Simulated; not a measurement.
# Geometry relaxation of AlN (part 2 of 2)

Continued. System: AlN (P6₃mc, 4 atoms in the cell). Method: DFT, PBE, PAW with the program's default frozen-core files, scalar-relativistic, no spin polarisation; cutoff 420 eV, 12×12×7 k-mesh, Fermi–Dirac smearing of 0.02 eV. The structure was built on a prototype by a generator; it need not be a known phase. It belongs to a series of runs on one base structure; here: bulk cell relaxed.

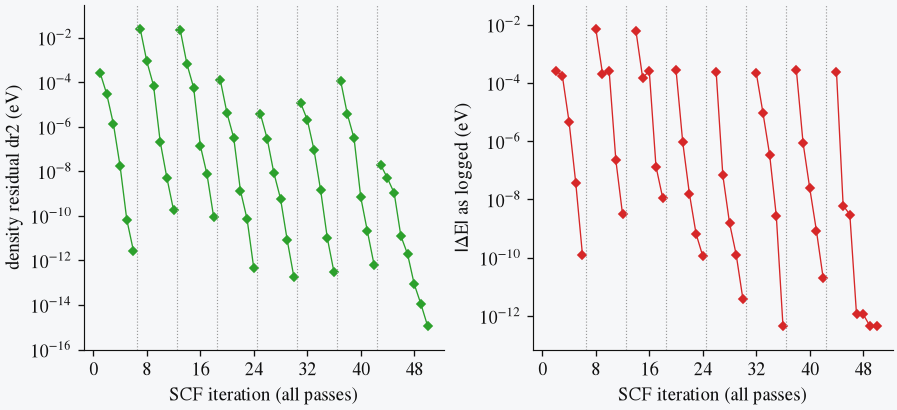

Fig. 1: Convergence of the self-consistent field: density residual dr2 and size of the energy change against the SCF iteration. The dotted lines part the SCF passes of the relaxation: geometry steps, rejected trials and re-solves on a re-selected basis. The 8 passes take 6 to 8 iterations each, 50 in all.

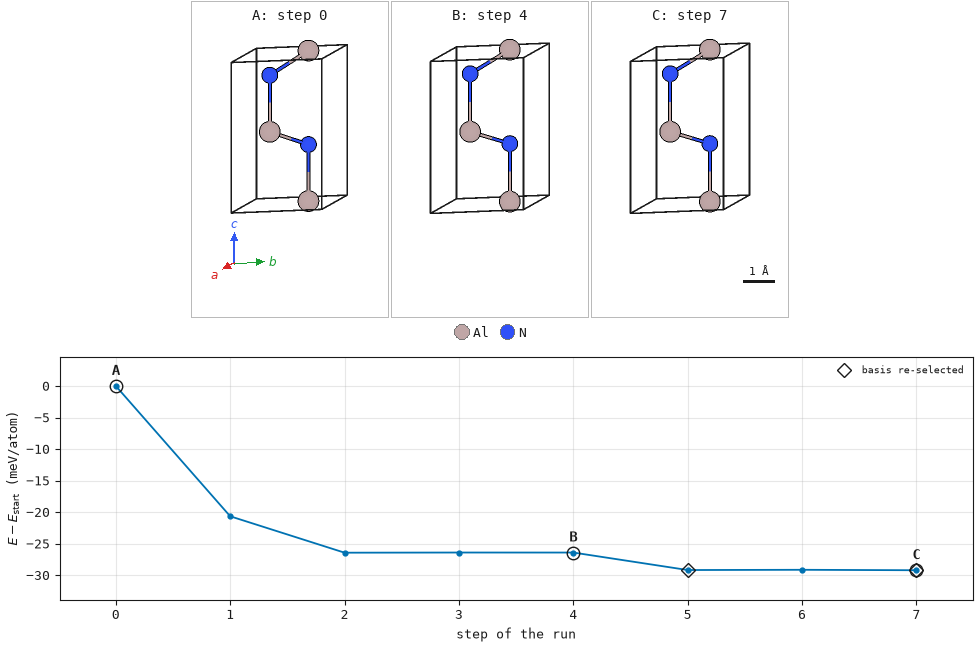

Fig. 2: Frames of the relaxation (ball-and-stick view of the cell of the calculation, seen slightly off an axis) above the curves, on which the letters mark them (the first geometry is step 0 here and step 1 in the log).

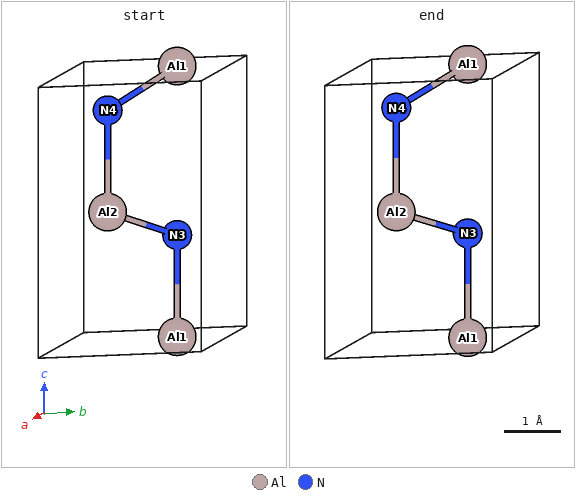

Fig. 3: Before (left) and after (right) the relaxation, at one scale (ball-and-stick view of the cell of the calculation, seen slightly off an axis). The largest moves relative to the cell, 0.014 Å, are those of Al1, Al2, N3 and N4. Largest moves by element: N 0.014 Å, Al 0.014 Å. The volume changes by +6.4 %, with a = b 3.049 → 3.130 Å (+2.7 %), c 4.969 → 5.018 Å (+1.0 %). Distances before and after: Al1–N3 1.868 → 1.915 Å, Al1–N4 1.865 → 1.902 Å. The space group stays P6_3mc (No. 186). Over 5 geometry steps the energy falls by 29.1 meV per atom. The largest force component goes from 0.19 to 0.00087 eV/Å. Pressure: 13.87 GPa at the start and 0.01 GPa at the end. 1 further SCF at an unchanged geometry re-selected the plane-wave basis for the new cell. The energy change given includes the shifts at the re-selections in mid-walk, which come without any move. A last SCF at the same geometry on a re-selected plane-wave basis shifts the energy by −0.1 meV per atom. (Atoms are counted from 1 in the order of the input.)

```
basis re-selected at this cell: Δ(F+E_penalty+E_count) = -2.804e-4 eV, ΔP = +0.005 GPa vs the last step (what re-selecting the basis moved, of the pressure what is left beyond the Pulay correction that the steps carried, after the strain that the cell walked since its last selection, with what the two solves' SCF thresholds leave and, on support functions, any second-order correction that the steps lacked; it is no measure of the basis error at this ecutwfc). This SCF's stress stands 1.17e-2 GPa from its target on what of the cell is left free (relax.cell.stress_tol is 5.00e-2 GPa) and its largest allowed force component is 8.70e-4 eV/Å (relax.f_tol is 5.00e-3 eV/Å): within both
SCF converged after 8 iterations
Free energy (F): -1848.507924 eV
Harris-Foulkes:  -1848.507924 eV  (|F-HF|=4.55e-13)
Internal energy: -1848.507924 eV  (E = F + TS)
E sigma→0 (E₀):  -1848.507924 eV
Fermi energy:    8.966971 eV
--- Per-component energies (eV) ---
  E_band       = 27.856352
  E_kinetic    = 317.322351
  E_local      = -451.602962  (includes V_loc(G=0)·N_el)
  E_nonlocal   = 110.505069
  E_hartree    = 156.640091
  E_xc         = -203.250511
  E_vxc        = -215.380582  (∫ρ·V_xc dr)
  E_paw        = -1190.067229  (= ΣΔE_a)
  E_vpaw       = -46.267902  (= ΣTr[D̂ρ^β])
  E_aug_tail   = 0.000195  (compensation charges beyond the density's cutoff)
  E_ewald      = -588.054928
  E_smearing   = -0.000000  (= −TS)
  E_closure    = -0.000000  (closes the sum)
  Σ components = -1848.507924   (vs F -1848.507924, Δ=0.00e0)
--- Forces (eV/Å), atoms counted from 1 ---
  atom   1  Al     0.00000000     0.00000000    -0.00086639
  atom   2  Al     0.00000000    -0.00000000    -0.00086639
  atom   3  N      0.00000000    -0.00000000     0.00087428
  atom   4  N     -0.00000000     0.00000000     0.00087428
  max |Σ_I F_I| component: 1.58e-5 eV/Å
--- Stress (GPa, compression-positive) ---
        0.011693       0.000000      -0.000000
        0.000000       0.011693       0.000000
       -0.000000       0.000000       0.008201
  P = ⅓ Tr σ = 0.0105 GPa (0.105 kbar)
--- Band table (eV; the first three rows and the last of 76) ---
  k-point 0: bands = ["-8.1118", "-6.0341", "1.0472", "6.1015", "6.1015", "6.7409", "6.7409", "6.9431", "10.9775", "13.4574", "17.3962", "17.9796"]
  k-point 1: bands = ["-8.0355", "-6.1825", "1.3142", "6.1313", "6.1313", "6.4860", "6.7077", "6.7077", "11.3602", "13.5070", "17.2650", "17.9545"]
  k-point 2: bands = ["-7.8124", "-6.5569", "2.0388", "5.4556", "6.2164", "6.2164", "6.6151", "6.6151", "12.1593", "13.5823", "17.0064", "17.9659"]
  k-point 75: bands = ["-5.6455", "-5.6455", "2.2074", "2.2074", "2.9316", "3.4172", "6.0931", "6.0931", "13.9048", "14.6157", "14.7351", "14.7351"]
--- Relaxed structure (6 steps of the walk, 6 accepted, 2 SCFs on fresh bases) ---
  F+E_penalty+E_count = -1848.50792426 eV   max|allowed force component| = 8.703e-4 eV/Å   (the final SCF, on the basis selected at the relaxed cell)
  cell:  # Å, volume = 42.5798 Å³
    - [3.1301578475153526, 0.0, -6.760128848995582e-34]
    - [-1.5650789237576763, 2.7107962138035124, -1.241763976176664e-33]
    - [-1.1019010023718711e-33, -2.9733836571939383e-33, 5.018109598769763]
  atoms:
    - { symbol: Al, position: [0.3333333333333333, 0.6666666666666666, -0.002759693872121918] }
    - { symbol: Al, position: [0.6666666666666666, 0.3333333333333333, 0.4972403061278782] }
    - { symbol: N, position: [0.3333333333333333, 0.6666666666666666, 0.37875969387212194] }
    - { symbol: N, position: [0.6666666666666666, 0.3333333333333333, 0.878759693872122] }
```

## File rho_z.tsv
```
# z_ang	rho[e/angstrom^3]
# format = dft-planar-average/11
# lattice	3.130157848	0.000000000	-0.000000000
# lattice	-1.565078924	2.710796214	-0.000000000
# lattice	-0.000000000	-0.000000000	5.018109599
# sites	4
# site	13	-0.000000000	1.807197476	-0.013848446
# site	13	1.565078924	0.903598738	2.495206353
# site	7	-0.000000000	1.807197476	1.900657655
# site	7	1.565078924	0.903598738	4.409712455
0.000000	3.485464e-1
0.139392	2.574155e-1
0.278784	1.942173e-1
0.418176	1.563389e-1
0.557568	1.398920e-1
0.696960	1.402399e-1
0.836352	1.537876e-1
0.975744	1.805148e-1
1.115135	2.248186e-1
1.254527	2.932802e-1
1.393919	3.913870e-1
1.533311	5.110118e-1
1.672703	6.214706e-1
1.812095	6.937658e-1
1.951487	7.170686e-1
2.090879	6.830263e-1
2.230271	5.907000e-1
2.369663	4.662949e-1
2.509055	3.485464e-1
2.648447	2.574155e-1
2.787839	1.942173e-1
2.927231	1.563389e-1
3.066623	1.398920e-1
3.206014	1.402399e-1
3.345406	1.537876e-1
3.484798	1.805148e-1
3.624190	2.248186e-1
3.763582	2.932802e-1
3.902974	3.913870e-1
4.042366	5.110118e-1
4.181758	6.214706e-1
4.321150	6.937658e-1
4.460542	7.170686e-1
4.599934	6.830263e-1
4.739326	5.907000e-1
4.878718	4.662949e-1
```

## File v_z.tsv
```
# z_ang	v_es[eV]	v_tot[eV]
# format = dft-planar-average/11
# xc	pbe
# density_cutoff_ev	1680
# datasets	Al=:simpson_from_first_knot:soft	N=:simpson_from_first_knot:soft
# lattice	3.130157848	0.000000000	-0.000000000
# lattice	-1.565078924	2.710796214	-0.000000000
# lattice	-0.000000000	-0.000000000	5.018109599
# sites	4
# site	13	-0.000000000	1.807197476	-0.013848446
# site	13	1.565078924	0.903598738	2.495206353
# site	7	-0.000000000	1.807197476	1.900657655
# site	7	1.565078924	0.903598738	4.409712455
0.000000	1.965565e0	-1.015663e1
0.139392	2.904708e0	-8.349288e0
0.278784	3.290820e0	-6.973293e0
0.418176	3.763042e0	-5.453522e0
0.557568	4.664353e0	-3.763607e0
0.696960	6.044412e0	-2.160404e0
0.836352	7.573140e0	-7.023015e-1
0.975744	8.716958e0	1.816744e-1
1.115135	9.181154e0	2.202223e-1
1.254527	8.586010e0	-1.007570e0
1.393919	6.724055e0	-3.650951e0
1.533311	3.952496e0	-7.143107e0
1.672703	8.475110e-1	-1.084916e1
1.812095	-1.753029e0	-1.393448e1
1.951487	-3.080341e0	-1.571406e1
2.090879	-2.880393e0	-1.586516e1
2.230271	-1.504978e0	-1.455371e1
2.369663	3.364694e-1	-1.240224e1
2.509055	1.965565e0	-1.015663e1
2.648447	2.904708e0	-8.349288e0
2.787839	3.290820e0	-6.973293e0
2.927231	3.763042e0	-5.453522e0
3.066623	4.664353e0	-3.763607e0
3.206014	6.044412e0	-2.160404e0
3.345406	7.573140e0	-7.023015e-1
3.484798	8.716958e0	1.816744e-1
3.624190	9.181154e0	2.202223e-1
3.763582	8.586010e0	-1.007570e0
3.902974	6.724055e0	-3.650951e0
4.042366	3.952496e0	-7.143107e0
4.181758	8.475110e-1	-1.084916e1
4.321150	-1.753029e0	-1.393448e1
4.460542	-3.080341e0	-1.571406e1
4.599934	-2.880393e0	-1.586516e1
4.739326	-1.504978e0	-1.455371e1
4.878718	3.364694e-1	-1.240224e1
```

## Trajectory as extended XYZ (Å, eV, eV/Å), 8 frames, from step=1 to step=8
```
4
Lattice="3.0487 0.0000 0.0000 -1.5243 2.6402 0.0000 0.0000 0.0000 4.9694" Properties=species:S:1:pos:R:3:forces:R:3 step=1 energy=-1848.39109 pressure_GPa=13.87
Al    0.0000    1.7602    0.0000    0.0000   0.0000  -0.1861
Al    1.5243    0.8801    2.4847    0.0000   0.0000  -0.1861
N     0.0000    1.7602    1.8685    0.0000   0.0000   0.1861
N     1.5243    0.8801    4.3532    0.0000   0.0000   0.1861
4
Lattice="3.0930 0.0000 0.0000 -1.5465 2.6786 0.0000 0.0000 0.0000 4.9760" Properties=species:S:1:pos:R:3:forces:R:3 step=2 energy=-1848.47371 pressure_GPa=6.55
Al    0.0000    1.7857   -0.0076    0.0000   0.0000  -0.1329
Al    1.5465    0.8929    2.4804    0.0000   0.0000  -0.1329
N     0.0000    1.7857    1.8786    0.0000   0.0000   0.1329
N     1.5465    0.8929    4.3666    0.0000   0.0000   0.1329
4
Lattice="3.1252 0.0000 0.0000 -1.5626 2.7065 0.0000 0.0000 0.0000 5.0130" Properties=species:S:1:pos:R:3:forces:R:3 step=3 energy=-1848.49680 pressure_GPa=0.43
Al    0.0000    1.8044   -0.0126    0.0000   0.0000  -0.0264
Al    1.5626    0.9022    2.4939    0.0000   0.0000  -0.0264
N     0.0000    1.8044    1.8975    0.0000   0.0000   0.0264
N     1.5626    0.9022    4.4040    0.0000   0.0000   0.0264
4
Lattice="3.1275 0.0000 0.0000 -1.5637 2.7085 0.0000 0.0000 0.0000 5.0163" Properties=species:S:1:pos:R:3:forces:R:3 step=4 energy=-1848.49670 pressure_GPa=-0.00
Al    0.0000    1.8057   -0.0133    0.0000   0.0000  -0.0106
Al    1.5637    0.9028    2.4949    0.0000   0.0000  -0.0106
N     0.0000    1.8057    1.8994    0.0000   0.0000   0.0106
N     1.5637    0.9028    4.4076    0.0000   0.0000   0.0106
4
Lattice="3.1274 0.0000 0.0000 -1.5637 2.7084 0.0000 0.0000 0.0000 5.0163" Properties=species:S:1:pos:R:3:forces:R:3 step=5 energy=-1848.49671 pressure_GPa=0.00
Al    0.0000    1.8056   -0.0137    0.0000   0.0000   0.0005
Al    1.5637    0.9028    2.4944    0.0000   0.0000   0.0005
N     0.0000    1.8056    1.8999    0.0000   0.0000  -0.0005
N     1.5637    0.9028    4.4080    0.0000   0.0000  -0.0005
4
Lattice="3.1274 0.0000 0.0000 -1.5637 2.7084 0.0000 0.0000 0.0000 5.0163" Properties=species:S:1:pos:R:3:forces:R:3 step=6 energy=-1848.50779 pressure_GPa=0.42
Al    0.0000    1.8056   -0.0137    0.0000   0.0000   0.0009
Al    1.5637    0.9028    2.4944    0.0000   0.0000   0.0009
N     0.0000    1.8056    1.8999    0.0000   0.0000  -0.0009
N     1.5637    0.9028    4.4080    0.0000   0.0000  -0.0009
4
Lattice="3.1302 0.0000 0.0000 -1.5651 2.7108 0.0000 0.0000 0.0000 5.0181" Properties=species:S:1:pos:R:3:forces:R:3 step=7 energy=-1848.50764 pressure_GPa=0.01
Al    0.0000    1.8072   -0.0138    0.0000   0.0000  -0.0008
Al    1.5651    0.9036    2.4952    0.0000   0.0000  -0.0008
N     0.0000    1.8072    1.9007    0.0000   0.0000   0.0009
N     1.5651    0.9036    4.4097    0.0000   0.0000   0.0009
4
Lattice="3.1302 0.0000 0.0000 -1.5651 2.7108 0.0000 0.0000 0.0000 5.0181" Properties=species:S:1:pos:R:3:forces:R:3 step=8 energy=-1848.50792 pressure_GPa=0.01
Al    0.0000    1.8072   -0.0138    0.0000   0.0000  -0.0009
Al    1.5651    0.9036    2.4952    0.0000   0.0000  -0.0009
N     0.0000    1.8072    1.9007    0.0000   0.0000   0.0009
N     1.5651    0.9036    4.4097    0.0000   0.0000   0.0009
```

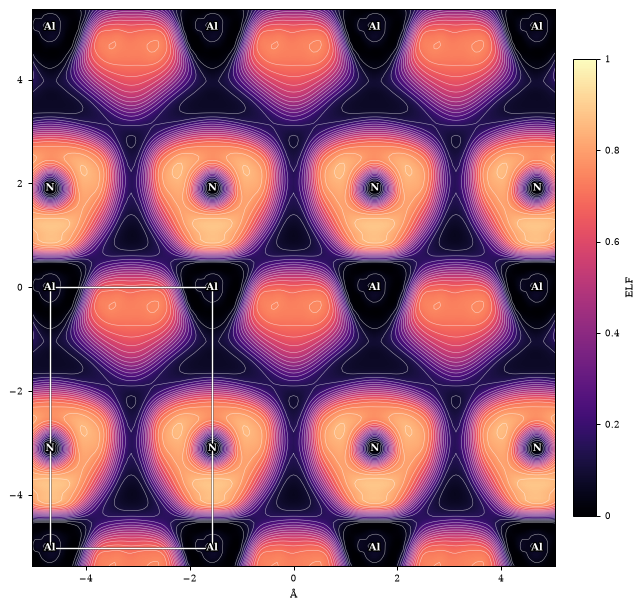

Fig. 4: ELF on the (100) plane of the conventional cell. Atoms in the plane: Al and N. Al–N (1.91 Å): the ELF is about 0.85 at the midpoint. The plotted fields are those of the smooth pseudo-waves, so they aren't physical inside the PAW spheres.

The run was set up as follows.

## Input file
```yaml
crystal:
  lattice:
    - [3.0486945782, 0.0, 0.0]
    - [-1.5243472891, 2.6402469531, 0.0]
    - [0.0, 0.0, 4.9693721624]
  atoms:
    - { symbol: Al, position: [0.3333333333, 0.6666666667, 0.0] }
    - { symbol: Al, position: [0.6666666667, 0.3333333333, 0.5] }
    - { symbol: "N", position: [0.3333333333, 0.6666666667, 0.376] }
    - { symbol: "N", position: [0.6666666667, 0.3333333333, 0.876] }
kpoints:
  mp_grid: { grid: [12, 12, 7] }
scf:
  occupations: { method: fermi_dirac, width: 0.02 }
hamiltonian:
  xc: pbe
  pseudopotentials: { kind: paw }
output:
  forces: true
  stress: true
  write_density: true
  write_potential: true
  elf: true
  volumetric_format: npy
relax:
  f_tol: 0.005
  max_steps: 40
  cell: {}
```

Run as:
```bash
dft run input.yaml --threads 1 --pin off --max-ram 3584MiB --backend cpu --events-out ev --progress --plain --runs-dir out
```

## Key numbers

- outcome: converged
- space group (tolerance 0.01 Å): P6₃mc (186)
- electrons treated: 16
- free energy: −1848.5079 eV
- Fermi energy: 8.967 eV
- gap on the k-point mesh: 4.03 eV
- pressure: 0.01 GPa
- final volume: 42.58 Å³
- largest force (length of the vector) at the end: 0.001 eV/Å
- final cell: a = 3.130 Å, b = 3.130 Å, c = 5.018 Å, α = 90.00°, β = 90.00°, γ = 120.00°
- hardware: 1 thread of AMD EPYC (Zen 3), 32 GiB of memory available, shared host
- wall time: 26 s
- peak memory: 0.42 GiB
